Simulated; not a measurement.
**GaSb: geometry relaxation**

GaSb (F-43m, 2 atoms in the cell), computed with DFT, r2SCAN+rVV10, plane waves, PAW, no spin polarisation.

The structure was built on a prototype by a generator. The geometry comes from this level: PBEsol. Figures and captions count atoms from 1; the log counts them from 0 in places.

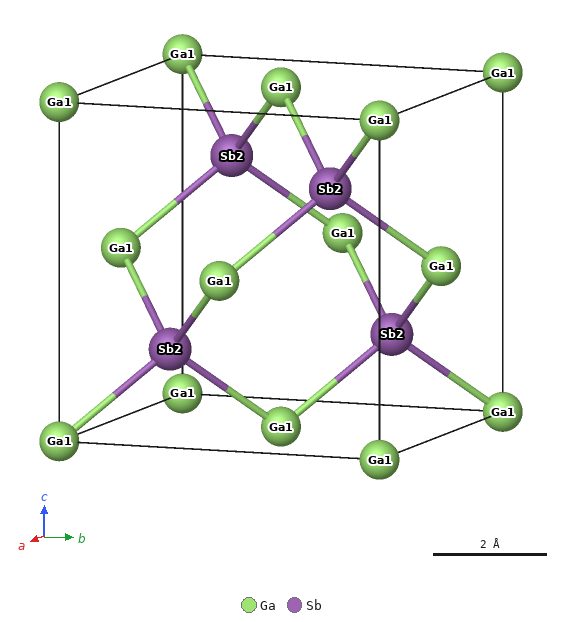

Figure 1. The structure as given in the input (ball-and-stick view of the cell 4 times as large as that of the calculation, set on its symmetry axes, seen slightly off an axis; atoms are numbered from 1 in the order of the input).

### Results in brief

- outcome: converged
- space group (tolerance 0.01 Å): F-43m (216)
- electrons treated: 28
- free energy: −10286.6642 eV
- Fermi energy: 7.875 eV
- pressure: 0.00 GPa
- final volume: 56.85 Å³
- largest force (length of the vector) at the end: under 0.001 eV/Å
- final cell: a = 4.316 Å, b = 4.316 Å, c = 4.316 Å, α = 60.00°, β = 60.00°, γ = 60.00°
- hardware: 2 threads of Arm Neoverse V1, 24 GiB of memory available, shared host
- wall time: 14 s (CPU time 27 s)
- peak memory: 0.54 GiB

### The input
```yaml
crystal:
  lattice:
    - [0.0, 3.057514568, 3.057514568]
    - [3.057514568, 0.0, 3.057514568]
    - [3.057514568, 3.057514568, 0.0]
  atoms:
    - { symbol: Ga, position: [0.0, 0.0, 0.0] }
    - { symbol: Sb, position: [0.25, 0.25, 0.25] }
kpoints:
  mp_grid: { grid: [6, 6, 6] }
hamiltonian:
  xc: r2scan
  dispersion: rvv10
scf:
  occupations: { method: fermi_dirac, width: 0.03 }
relax:
  f_tol: 0.01
  cell: {}
  max_steps: 120
```

Launch command:
```bash
dft run input.yaml --threads 2 --pin off --max-ram 2211MiB --backend cpu --events-out ev --progress --plain --runs-dir out
```

### Output
```
Engine: dft, aarch64-unknown-linux-gnu
Pseudopotentials: kind: paw
Pseudopotential: Ga, paw, valence charge 13, recommended cutoff 500 eV (meta_gga), Ga.paw
Pseudopotential: Sb, paw, valence charge 15, recommended cutoff 500 eV (meta_gga), Sb.paw
Functional definition: r2SCAN+rVV10
  parameter k0 = 0.174
  parameter k1 = 0.065
  parameter a1 = 4.9479
  exchange = r2scan_x(k0 = k0, k1 = k1, a1 = a1)
  correlation = r2scan_c + rvv10(11.95, 0.0093)
Crystal: 2 atoms, lattice volume = 57.166 Å³
Basis set: ecut = 500 eV, 1459 PW (Γ), exchange–correlation on 144×144×144 points (64 copies of the dense FFT grid, shifted against one another)
Bands: 18, of which v1, the nominal top of the filled ones, is band 14 counted from 1 (13 counted from 0)
Symmetry: 24 space group operations
Space group: F-43m (ITA 216), of the structure as read, at distance tolerance 3.9e-5 Å
k-points: 16 of 216 (time reversal used)
Non-local potential: Ga, projectors of the file, l = 0: 2, l = 1: 2, l = 2: 3, l = 3: 1
Non-local potential: Sb, projectors of the file, l = 0: 2, l = 1: 2, l = 2: 2, l = 3: 2
PAW form: soft (Blöchl's): semilocal exchange-correlation on the pseudo side does not see the compensation charge
rVV10 density: all electrons in the spheres
PAW frozen core: Ga, regenerated for the run's functional (the file was generated under x = pbe(κ = 0.804, μ = 0.2195149727645171), c = pbe(β = 0.06672455060314922))
PAW frozen core: Sb, regenerated for the run's functional (the file was generated under x = pbe(κ = 0.804, μ = 0.2195149727645171), c = pbe(β = 0.06672455060314922))
PAW one-centre angular grid: Ga, 590 points (default); XC on 160 Gauss nodes
PAW one-centre angular grid: Sb, 590 points (default); XC on 160 Gauss nodes
Initial density: superposition of atomic densities (neutral atoms: chi_scale 0, normalization atom), corrected by the library's trained network
Initial wavefunctions: pseudopotential atomic-orbital guess
Functional: x = r2scan, c = r2scan + rvv10(b = 11.95, C = 0.0093); τ floored in thin density (d = 2e-4 eV/Å³)
SCF iter   1: F=—  HF=-10286.655100 eV  |F-HF|=—  |Δ(HF+E_count)|=         —  Δρ=7.72e-3  dr2=1.45e-2  dr2_τ=3.27e-3  ethr=1.77e-3  ⟨swp⟩=6.1  Hψ=1510  notcnv=0
preconditioner: auto → none  [insulator: Δε(μ)=0.400 eV  Ē_g=15.340 eV  σ=0.030 eV  W_gap=1.00  n_scr=14 (ndim 8)  ℏωp=20.8 eV  f_vac=0.092  D(μ)=0.00/eV (n_scr^D=0)  ε∞_Penn≈2.8]
SCF iter   2: F=—  HF=-10286.664202 eV  |F-HF|=—  |Δ(HF+E_count)|=   9.10e-3  Δρ=2.17e-3  dr2=2.16e-3  dr2_τ=3.57e-5  ethr=5.16e-5  ⟨swp⟩=2.5  Hψ=637  notcnv=0
SCF iter   3: F=—  HF=-10286.663645 eV  |F-HF|=—  |Δ(HF+E_count)|=   5.56e-4  Δρ=1.70e-3  dr2=5.59e-4  dr2_τ=7.93e-6  ethr=7.73e-6  ⟨swp⟩=2.0  Hψ=495  notcnv=0
SCF iter   4: F=—  HF=-10286.663834 eV  |F-HF|=—  |Δ(HF+E_count)|=   1.88e-4  Δρ=3.74e-4  dr2=2.63e-5  dr2_τ=6.71e-7  ethr=2.00e-6  ⟨swp⟩=1.9  Hψ=318  notcnv=0
SCF iter   5: F=—  HF=-10286.663839 eV  |F-HF|=—  |Δ(HF+E_count)|=   5.48e-6  Δρ=3.54e-5  dr2=5.82e-7  dr2_τ=4.14e-9  ethr=9.39e-8  ⟨swp⟩=2.8  Hψ=434  notcnv=0
SCF iter   6: F=-10286.663839 eV  HF=-10286.663839 eV  |F-HF|=3.91e-9  |Δ(HF+E_count)|=   2.86e-8  Δρ=7.56e-6  dr2=1.75e-8  dr2_τ=3.93e-10  ethr=3.57e-10  ⟨swp⟩=5.0  Hψ=1021  notcnv=0
SCF 1 converged in 6 iterations: F = -10286.663839 eV  dr2 = 1.75e-8
  greatest PAW one-centre occupation: 0.993 electrons in one spin orbital (limit 2), on the Ga atom at site 0 (counted from 0), in its partial waves of l = 2
relax step   1: F+E_penalty+E_count = -10286.66383905 eV  Δ(F+E_penalty+E_count) = +0.000e0 eV  max|allowed force component| = 1.758e-16 eV/Å  Δτ_max = 0.0000 Å  P = -0.307 GPa  Ω = 57.166 Å³  (6 SCF iters, dr2 threshold 1.00e-7 eV, accepted)
Crystal: 2 atoms, lattice volume = 56.716 Å³
rVV10 density: all electrons in the spheres
Initial density: handed on by an earlier stage of this run
Initial wavefunctions: those handed on with the density
iter 1 solved again at ethr=3.37e-7 eV; its pass at ethr=3.10e-3 eV (dr2=9.44e-5 eV) is discarded
SCF iter   1: F=—  HF=-10286.663412 eV  |F-HF|=—  |Δ(HF+E_count)|=         —  Δρ=2.48e-4  dr2=5.97e-5  dr2_τ=2.61e-4  ethr=3.37e-7  ⟨swp⟩=2.4  Hψ=1721  notcnv=0
automatic band count: iteration 1 solves 17 bands in place of 18: the levels show a gap, and the empty bands left out lie too high to hold charge; the band table lists the bands solved (type scf.n_extra_bands for more)
preconditioner: auto → none  [insulator: Δε(μ)=0.518 eV  Ē_g=14.577 eV  σ=0.030 eV  W_gap=1.00  n_scr=14 (ndim 8)  ℏωp=20.9 eV  f_vac=0.079  D(μ)=0.00/eV (n_scr^D=0)  ε∞_Penn≈3.1]
SCF iter   2: F=—  HF=-10286.664167 eV  |F-HF|=—  |Δ(HF+E_count)|=   7.54e-4  Δρ=1.53e-4  dr2=1.34e-5  dr2_τ=1.42e-7  ethr=2.13e-7  ⟨swp⟩=3.0  Hψ=606  notcnv=0
SCF iter   3: F=—  HF=-10286.664169 eV  |F-HF|=—  |Δ(HF+E_count)|=   1.99e-6  Δρ=7.59e-5  dr2=2.29e-6  dr2_τ=4.54e-8  ethr=4.79e-8  ⟨swp⟩=2.0  Hψ=415  notcnv=0
SCF iter   4: F=-10286.664169 eV  HF=-10286.664169 eV  |F-HF|=1.55e-7  |Δ(HF+E_count)|=   7.50e-7  Δρ=1.71e-5  dr2=8.48e-8  dr2_τ=6.26e-9  ethr=7.14e-10  ⟨swp⟩=3.2  Hψ=1203  notcnv=0
SCF 2 converged in 4 iterations: F = -10286.664169 eV  dr2 = 8.48e-8
relax step   2: F+E_penalty+E_count = -10286.66416921 eV  Δ(F+E_penalty+E_count) = -3.302e-4 eV  max|allowed force component| = 5.782e-17 eV/Å  Δτ_max = 0.0000 Å  P = +0.136 GPa  Ω = 56.716 Å³  energy of the carried Pulay correction = +8.461e-5 eV  (4 SCF iters, dr2 threshold 2.00e-7 eV, accepted)
Crystal: 2 atoms, lattice volume = 56.853 Å³
rVV10 density: all electrons in the spheres
iter 1 solved again at ethr=2.91e-8 eV; its pass at ethr=3.10e-3 eV (dr2=8.15e-6 eV) is discarded
SCF iter   1: F=—  HF=-10286.664128 eV  |F-HF|=—  |Δ(HF+E_count)|=         —  Δρ=6.96e-5  dr2=5.54e-6  dr2_τ=2.48e-5  ethr=2.91e-8  ⟨swp⟩=2.8  Hψ=1702  notcnv=0
automatic band count: iteration 1 solves 17 bands in place of 18: the levels show a gap, and the empty bands left out lie too high to hold charge; the band table lists the bands solved (type scf.n_extra_bands for more)
preconditioner: auto → none  [insulator: Δε(μ)=0.518 eV  Ē_g=14.560 eV  σ=0.030 eV  W_gap=1.00  n_scr=14 (ndim 8)  ℏωp=20.9 eV  f_vac=0.081  D(μ)=0.00/eV (n_scr^D=0)  ε∞_Penn≈3.1]
SCF iter   2: F=—  HF=-10286.664201 eV  |F-HF|=—  |Δ(HF+E_count)|=   7.25e-5  Δρ=4.46e-5  dr2=1.27e-6  dr2_τ=1.21e-8  ethr=1.98e-8  ⟨swp⟩=3.0  Hψ=606  notcnv=0
SCF iter   3: F=—  HF=-10286.664201 eV  |F-HF|=—  |Δ(HF+E_count)|=   5.38e-8  Δρ=2.26e-5  dr2=2.18e-7  dr2_τ=4.08e-9  ethr=4.54e-9  ⟨swp⟩=2.0  Hψ=416  notcnv=0
SCF iter   4: F=-10286.664201 eV  HF=-10286.664201 eV  |F-HF|=3.32e-9  |Δ(HF+E_count)|=   4.77e-8  Δρ=4.00e-6  dr2=4.70e-9  dr2_τ=6.65e-10  ethr=1.64e-10  ⟨swp⟩=4.8  Hψ=1037  notcnv=0
SCF 3 converged in 4 iterations: F = -10286.664201 eV  dr2 = 4.70e-9
relax step   3: F+E_penalty+E_count = -10286.66420070 eV  Δ(F+E_penalty+E_count) = -3.149e-5 eV  max|allowed force component| = 3.701e-17 eV/Å  Δτ_max = 0.0000 Å  P = -0.001 GPa  Ω = 56.853 Å³  energy of the carried Pulay correction = +5.879e-5 eV  (4 SCF iters, dr2 threshold 4.59e-8 eV, accepted)
rVV10 density: all electrons in the spheres
Initial wavefunctions: pseudopotential atomic-orbital guess (no wavefunctions were taken with the density)
iter 1 solved again at ethr=2.95e-7 eV; its pass at ethr=3.10e-3 eV (dr2=8.27e-5 eV) is discarded
SCF iter   1: F=—  HF=-10286.664152 eV  |F-HF|=—  |Δ(HF+E_count)|=         —  Δρ=6.03e-6  dr2=6.37e-9  dr2_τ=6.19e-9  ethr=2.95e-7  ⟨swp⟩=3.0  Hψ=2242  notcnv=0
eigensolver tolerance schedule: the retry pair's looser diagonalisation over-reported the residual by 12985.57 of it (diagonalisation noise at an unbounded share of the residual, at the tolerance the schedule requests for it); recorded, not acted on — ethr = c·dr2/N_el stays at c = 1.0e-1
preconditioner: auto → none  [insulator: Δε(μ)=0.514 eV  Ē_g=15.239 eV  σ=0.030 eV  W_gap=1.00  n_scr=14 (ndim 8)  ℏωp=20.9 eV  f_vac=0.081  D(μ)=0.00/eV (n_scr^D=0)  ε∞_Penn≈2.9]
SCF iter   2: F=—  HF=-10286.664150 eV  |F-HF|=—  |Δ(HF+E_count)|=   1.09e-6  Δρ=4.40e-6  dr2=3.56e-9  dr2_τ=5.85e-10  ethr=2.27e-11  ⟨swp⟩=3.2  Hψ=615  notcnv=0
SCF iter   3: F=—  HF=-10286.664150 eV  |F-HF|=—  |Δ(HF+E_count)|=   8.33e-9  Δρ=1.25e-6  dr2=2.40e-10  dr2_τ=8.14e-11  ethr=1.27e-11  ⟨swp⟩=2.0  Hψ=432  notcnv=0
SCF iter   4: F=—  HF=-10286.664150 eV  |F-HF|=—  |Δ(HF+E_count)|=   1.43e-9  Δρ=3.76e-7  dr2=3.97e-11  dr2_τ=2.26e-12  ethr=1.00e-12  ⟨swp⟩=2.0  Hψ=432  notcnv=0
SCF iter   5: F=-10286.664150 eV  HF=-10286.664150 eV  |F-HF|=0.00e0  |Δ(HF+E_count)|=  1.82e-11  Δρ=9.08e-8  dr2=2.41e-12  dr2_τ=6.35e-14  ethr=1.00e-12  ⟨swp⟩=6.0  Hψ=1250  notcnv=0
SCF 4 converged in 5 iterations: F = -10286.664150 eV  dr2 = 2.41e-12
relax step   4: F+E_penalty+E_count = -10286.66415043 eV  Δ(F+E_penalty+E_count) = +5.027e-5 eV  max|allowed force component| = 3.469e-17 eV/Å  Δτ_max = 0.0000 Å  P = -0.002 GPa  Ω = 56.853 Å³  stress off target by 2.23e-3 GPa  SCF on the basis re-selected at this cell (its energy is not comparable with the rows above)  (5 SCF iters)
```

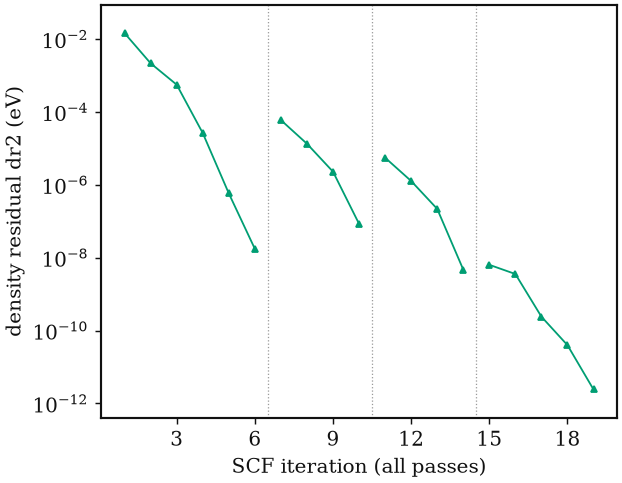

Figure 2. Convergence of the self-consistent field: density residual dr2 against the SCF iteration. The dotted lines part the SCF passes of the relaxation: geometry steps, rejected trials and re-solves on a re-selected basis. The passes take 6, 4, 4 and 5 iterations.

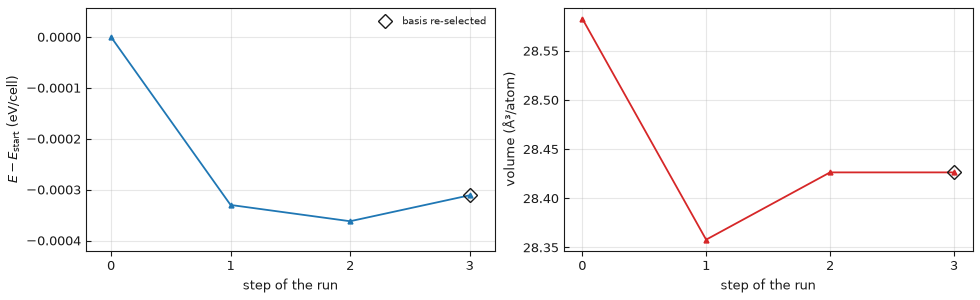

Figure 3. Progress of the relaxation, step by step (the first geometry is step 0 here and step 1 in the log). No atom moves by more than 0.005 Å relative to the cell. Cell: a = b = c 6.115 → 6.104 Å (−0.2 %). Volume −0.5 %. Among the contacts that change: Ga1–Sb2 2.648 → 2.643 Å. The space group stays F-43m (No. 216). Over 2 geometry steps the energy falls by 0.4 meV per cell of the calculation. All forces vanish by symmetry, so only the cell relaxes. The pressure goes from −0.31 to 0.00 GPa. A last SCF at the same geometry on a re-selected plane-wave basis shifts the energy by +0.1 meV per cell of the calculation. (Atoms are counted from 1 in the order of the input.)

```
basis re-selected at this cell: Δ(F+E_penalty+E_count) = +5.027e-5 eV, ΔP = -0.001 GPa vs the last step (what re-selecting the basis moved, of the pressure what is left beyond the Pulay correction that the steps carried, after the strain that the cell walked since its last selection, with what the two solves' SCF thresholds leave and, on support functions, any second-order correction that the steps lacked; it is no measure of the basis error at this ecutwfc). This SCF's stress stands 2.23e-3 GPa from its target on what of the cell is left free (relax.cell.stress_tol is 5.00e-2 GPa) and its largest allowed force component is 3.47e-17 eV/Å (relax.f_tol is 1.00e-2 eV/Å): within both
SCF converged after 5 iterations
Free energy (F): -10286.664150 eV
Harris-Foulkes:  -10286.664150 eV  (|F-HF|=0.00e0)
Internal energy: -10286.664149 eV  (E = F + TS)
E sigma→0 (E₀):  -10286.664150 eV
Entropy (-TS):   -0.000002 eV (-0.001 meV/atom)
Fermi energy:    7.875102 eV
--- Per-component energies (eV) ---
  E_band       = -277.576130
  E_kinetic    = 321.658826
  E_local      = -3906.875623  (includes V_loc(G=0)·N_el)
  E_nonlocal   = 790.287128
  E_hartree    = 1800.924123
  E_xc         = -186.157376
  E_vxc        = -161.097709  (∫ρ·V_xc dr)
  E_paw        = -6606.653723  (= ΣΔE_a)
  E_vpaw       = -933.445169  (= ΣTr[D̂ρ^β])
  E_aug_tail   = -0.000014  (compensation charges beyond the density's cutoff)
  E_vtau       = 10.048185  (kinetic-family band-sum trace: ∫τ·v_τ [+ j·A + Jᵃ·Aᵃ] dr)
  E_ewald      = -2499.700456
  E_core_change = -0.147033  (= ΣΔE_core)
  E_smearing   = -0.000002  (= −TS)
  E_closure    = -0.000000  (closes the sum)
  Σ components = -10286.664150   (vs F -10286.664150, Δ=0.00e0)
--- Forces (eV/Å), atoms counted from 1 ---
  atom   1  Ga     0.00000000     0.00000000    -0.00000000
  atom   2  Sb    -0.00000000    -0.00000000     0.00000000
  max |Σ_I F_I| component: 3.70e-17 eV/Å
--- Stress (GPa, compression-positive) ---
       -0.002232       0.000000       0.000000
       -0.000000      -0.002232       0.000000
        0.000000       0.000000      -0.002232
  P = ⅓ Tr σ = -0.0022 GPa (-0.022 kbar)
--- Relaxed structure (3 steps of the walk, 3 accepted, 1 SCFs on fresh bases) ---
  F+E_penalty+E_count = -10286.66415043 eV   max|allowed force component| = 3.469e-17 eV/Å   (the final SCF, on the basis selected at the relaxed cell)
  cell:  # Å, volume = 56.8528 Å³
    - [7.324597297287408e-34, 3.051925131102113, 3.051925131102113]
    - [3.051925131102113, 1.264289185662218e-32, 3.051925131102113]
    - [3.051925131102113, 3.051925131102113, 9.324530820198929e-33]
  atoms:
    - { symbol: Ga, position: [-1.901020013995209e-33, 1.796036597914707e-33, 1.9833663809833525e-33] }
    - { symbol: Sb, position: [0.25, 0.25, 0.25] }
```

### Trajectory as extended XYZ (Å, eV, eV/Å), 4 frames, from step=1 to step=4
```
2
Lattice="0.0000 3.0575 3.0575 3.0575 0.0000 3.0575 3.0575 3.0575 0.0000" Properties=species:S:1:pos:R:3:forces:R:3 step=1 energy=-10286.66384 pressure_GPa=-0.31
Ga    0.0000    0.0000    0.0000    0.0000   0.0000   0.0000
Sb    1.5288    1.5288    1.5288    0.0000   0.0000   0.0000
2
Lattice="0.0000 3.0495 3.0495 3.0495 0.0000 3.0495 3.0495 3.0495 0.0000" Properties=species:S:1:pos:R:3:forces:R:3 step=2 energy=-10286.66417 pressure_GPa=0.14
Ga    0.0000    0.0000    0.0000    0.0000   0.0000   0.0000
Sb    1.5247    1.5247    1.5247    0.0000   0.0000   0.0000
2
Lattice="0.0000 3.0519 3.0519 3.0519 0.0000 3.0519 3.0519 3.0519 0.0000" Properties=species:S:1:pos:R:3:forces:R:3 step=3 energy=-10286.66420 pressure_GPa=-0.00
Ga    0.0000    0.0000    0.0000    0.0000   0.0000   0.0000
Sb    1.5260    1.5260    1.5260    0.0000   0.0000   0.0000
2
Lattice="0.0000 3.0519 3.0519 3.0519 0.0000 3.0519 3.0519 3.0519 0.0000" Properties=species:S:1:pos:R:3:forces:R:3 step=4 energy=-10286.66415 pressure_GPa=-0.00
Ga    0.0000    0.0000    0.0000    0.0000   0.0000   0.0000
Sb    1.5260    1.5260    1.5260    0.0000   0.0000   0.0000
```
